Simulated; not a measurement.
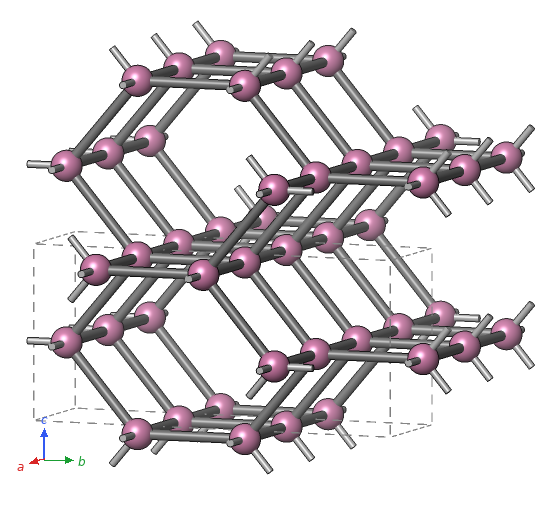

The picture shows a finite piece of the underlying net of a crystal structure, nodes on the atoms' positions. Nodes are coloured by topological kind. Edges to nodes outside the piece are drawn as stubs.

**What net is this?**

A uninodal 5-connected, three-periodic net. It is the bnn net, known from eclipsed honeycomb layers linked along c.

**Give point symbol and coordination sequence.**

4⁶·6⁴, sequence 5, 14, 29, 50, 77.

The net was derived as follows. Ta₂O₅ (space group Amm2, No. 38): the end point of a relaxation with the program, DFT PBE, scalar-relativistic, plane waves, PAW; the starting structure was generated, so it need not be a known form of this composition. Bonds are taken as O–Ta below 2.3 Å; no other contact counts. The graph is simplified in the usual way: terminal and isolated atoms are pruned, two-connected atoms become edges. Ta is a 5-connected node. O becomes part of the edges.

Cost: the PBE cell relaxation behind this (7 atoms in its input) took 4.7 min (wall time) on one thread of AMD EPYC 7R43 (Zen 3), with a peak memory of 0.48 GiB. The host was shared, so the time is rough. The program was a development build.
